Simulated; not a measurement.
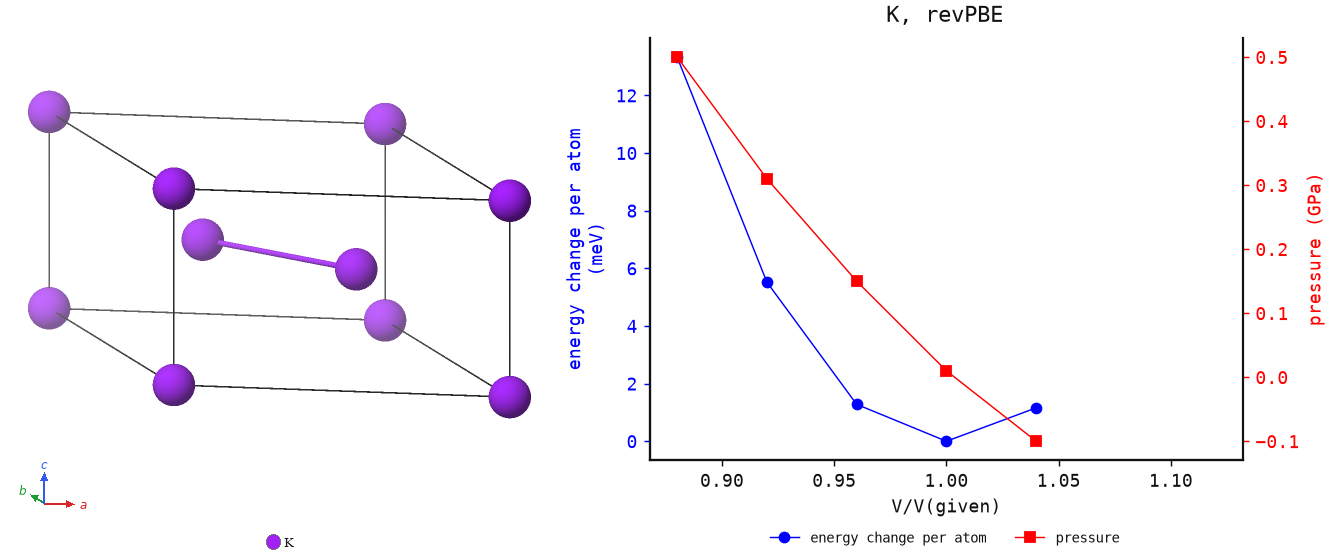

Plotted: energy change per atom and pressure against V/V(given) for K, space group P6/mmm (No. 191). The conventional cell is drawn beside the plot.

Cell as given: a = 7.754 Å, b = 7.754 Å, c = 4.622 Å, α = 90.00°, β = 90.00°, γ = 120.00°; 3 atoms.

Calculation: plane-wave DFT, scalar-relativistic PAW made under PBE with cores redone for the functional, no dispersion; the given relaxed cell is scaled uniformly, energy at zero smearing counts from the unscaled cell, pressure at the given Fermi-Dirac smearing is positive in compression. Level: revPBE, no spin polarisation.

wave cutoff 420 eV; smearing width 0.1 eV; k mesh 6×6×8.

V(given) is 80.23 Å³/atom.

The points at V/V(given) 1.08 and 1.12 are left out of the plot. What values does the calculation give there?

```tsv
V/V(given)	energy change per atom (meV)	pressure (GPa)
1.08	4.34	-0.19
1.12	9.19	-0.27
```

Cost: 7 timed runs behind this (revPBE equation of state; inputs of 3 atoms) needed 2.7 to 3.7 s of wall time each (median 3 s), on 2 threads (processor not recorded). The program was a development build.
